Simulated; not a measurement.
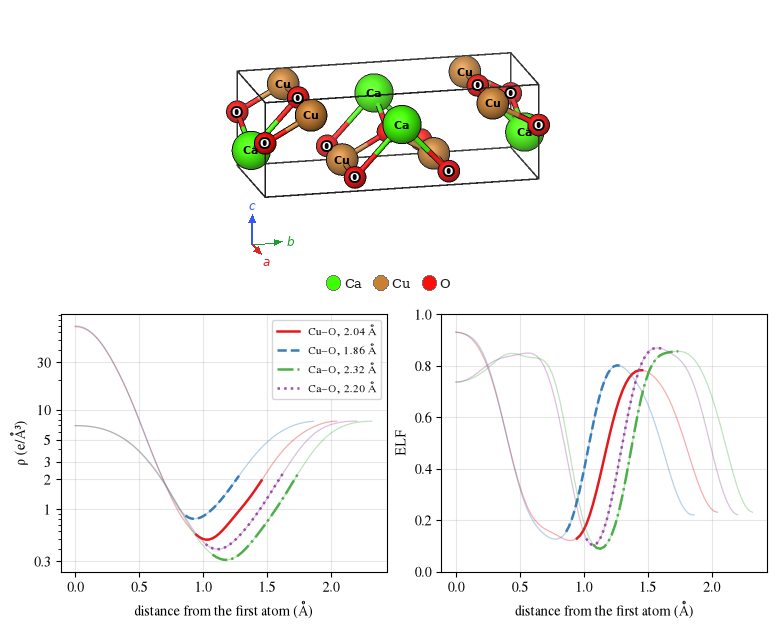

CaCu₂O₃. Valence pseudo-density and ELF along straight lines between neighbouring atoms. Thin, pale parts lie inside the atomic spheres. The structure is drawn too.

Space group Pmmn; a generated structure, not necessarily the stable one; changed on purpose from its base cell (volume × 0.88, shape and atoms relaxed); computed pressure about 9 GPa in this cell; computed without spin polarisation.

The calculation used DFT PBE, scalar-relativistic, plane waves, PAW.

Core electrons are frozen (PAW), and the valence fields are smoothed inside the atomic spheres.

Input file:

```
crystal:
  lattice:
    - [4.0527317056, 0.0, 0.0]
    - [0.0, 9.7231582597, 0.0]
    - [0.0, 0.0, 3.4300482495]
  atoms:
    - { symbol: Ca, position: [0.0, 0.5, 0.6527602169] }
    - { symbol: Ca, position: [0.5, 0.0, 0.3472397831] }
    - { symbol: Cu, position: [0.5, 0.3338284358, 0.1537234923] }
    - { symbol: Cu, position: [0.5, 0.6661715642, 0.1537234923] }
    - { symbol: Cu, position: [0.0, 0.8338284358, 0.8462765077] }
    - { symbol: Cu, position: [0.0, 0.1661715642, 0.8462765077] }
    - { symbol: O, position: [0.5, 0.5, 0.4110729234] }
    - { symbol: O, position: [0.5, 0.8307205213, 0.8726873442] }
    - { symbol: O, position: [0.5, 0.1692794787, 0.8726873442] }
    - { symbol: O, position: [0.0, 0.0, 0.5889270766] }
    - { symbol: O, position: [0.0, 0.3307205213, 0.1273126558] }
    - { symbol: O, position: [0.0, 0.6692794787, 0.1273126558] }
basis:
  ecutwfc: 420
kpoints:
  mp_grid: { grid: [8, 4, 8] }
hamiltonian:
  xc: pbe
scf:
  occupations: { method: gaussian, width: 0.1 }
output:
  forces: true
  stress: true
  eigenvalues: true
  write_density: true
  write_potential: true
  elf: true
  volumetric_format: npy
relax:
  adjacent_minimum: "off"
  f_tol: 0.01
  max_steps: 30
  cell: { stress_tol: 0.1, fix: [volume] }
```

Launched as:

```sh
dft run input.yaml --threads 1 --pin off --max-ram 2560MiB --backend cpu --events-out ev --progress --plain --runs-dir out
```

Below, planes, directions and counts refer to the conventional cell (a = 4.08 Å, b = 9.74 Å, c = 3.40 Å, α = 90.00°, β = 90.00°, γ = 90.00°).

The fields are those of the run's last geometry, not of the input's.

Question: What can be read from the curves?

Answer: Cu–O (2.04 Å): ρ is about 0.5 e/Å³ halfway; the ELF peaks at about 0.80 in the valence shell of O, 0.6 Å from its nucleus, and is about 0.20 at the midpoint; no shared electron pair shows on this line.
Cu–O (1.86 Å): ρ is about 0.8 e/Å³ halfway; the ELF peaks at about 0.80 in the valence shell of O, 0.6 Å from its nucleus, and is about 0.25 at the midpoint; no localised pair shows between them.
Ca–O (2.32 Å): ρ is about 0.31 e/Å³ halfway; the ELF is about 0.10 at the midpoint; no localised pair shows between them.
Ca–O (2.20 Å): the density is about 0.4 e/Å³ at the midpoint; the ELF peaks at about 0.85 in the valence shell of O, 0.6 Å from its nucleus, and drops to about 0.10 between the two atoms (no localised pair shows between them).

The PBE fixed-volume relaxation behind this (12 atoms in its input) took 2.5 min of wall time on one thread of AMD EPYC 9R45 (Zen 5), with a peak memory of 0.9 GiB. The host was shared, so the time is rough. The program was a development build.
